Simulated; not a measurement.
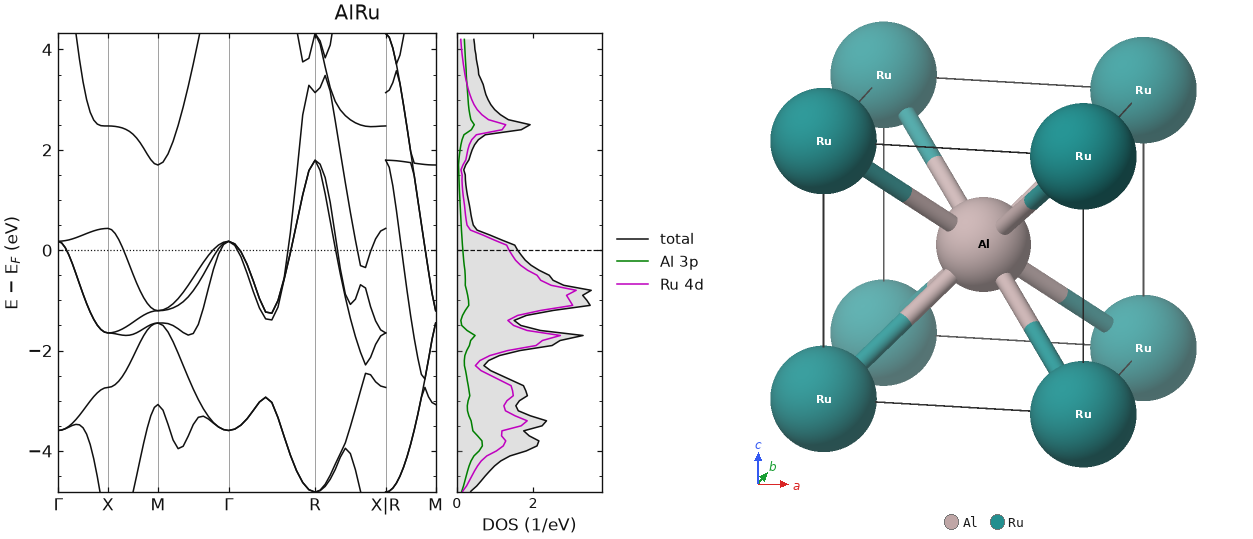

Band structure and density of states, beside the structure. Energies are counted from the Fermi level. The partial curves are projected on Löwdin-orthogonalised atomic shells.

Structure: AlRu, space group Pm-3m (No. 221), 2 atoms in the cell.

Computed with an electronic-structure code: DFT r2SCAN, scalar-relativistic, plane waves, PAW, no spin polarisation, 18×18×18 k mesh, 500 eV cutoff, Gaussian smearing of 0.1 eV.

Does this material conduct, going by its bands?

A metal: 3 bands cross the Fermi level along this path.

Which levels at Γ lie nearest to the Fermi level?

At Γ the nearest levels lie 3.59 eV below and 0.18 eV above the Fermi level.

The structure is an invented one, so it need not be a known or stable phase.

Cost: the r2SCAN single point behind this (2 atoms in its input) took 37 s of wall time on one thread of Arm Neoverse V1, with a peak memory of 0.43 GiB. The host was shared with other jobs. The program was a development build.
